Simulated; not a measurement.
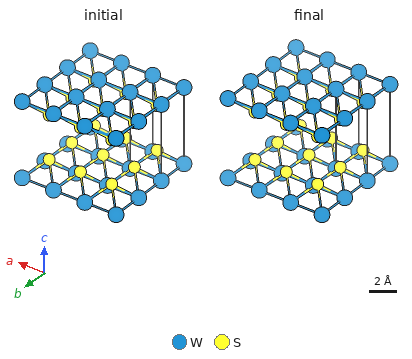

The structure of a crystal of WS₂ (a generated structure, set up in P4/mmm) before (left) and after (right) a relaxation, at one scale.

Style: ball-and-stick. Shown: the cell of the calculation, repeated 3 × 3 × 1 with one cell outlined, from a free direction.

The calculation used DFT PBE, scalar-relativistic, plane waves, PAW. Set-up: plane-wave cutoff 420 eV; k-point mesh 16 × 16 × 8; occupations gaussian; smearing width 0.1 eV; no spin polarisation; cell and atoms relaxed; force threshold 0.01 eV/Å; at most 80 steps.

**Describe what moved and what it gained.**

Over 5 accepted moves (7 points after the start) the energy falls by 0.7 meV per atom. Largest force component: 0.072 eV/Å at the start, 0.0017 eV/Å at the end. The pressure goes from 0.10 to −0.02 GPa. The line search rejected the trial step at point 1 of the run, counted from 0. At 1 point the geometry stayed and the basis and grid were re-selected for the new cell (energy shift of 0.1 meV per atom at most each time). The largest moves relative to the cell, 0.063 Å, are those of S atoms. W stays in place. Cell: a = b 2.960 → 2.963 Å (+0.1 %), c 6.958 → 7.241 Å (+4.1 %). Volume +4.3 %. The space group stays P4/mmm (No. 123).

Timing: the PBE cell relaxation behind this (3 atoms in its input) took 2 min of wall time on one thread of Arm Neoverse V1, with a peak memory of 0.48 GiB. Command: `dft run input.yaml --threads 1 --pin off --max-ram 2048MiB --backend cpu --events-out ev --progress --plain --runs-dir out`. The host was shared with other jobs. The program was a development build.
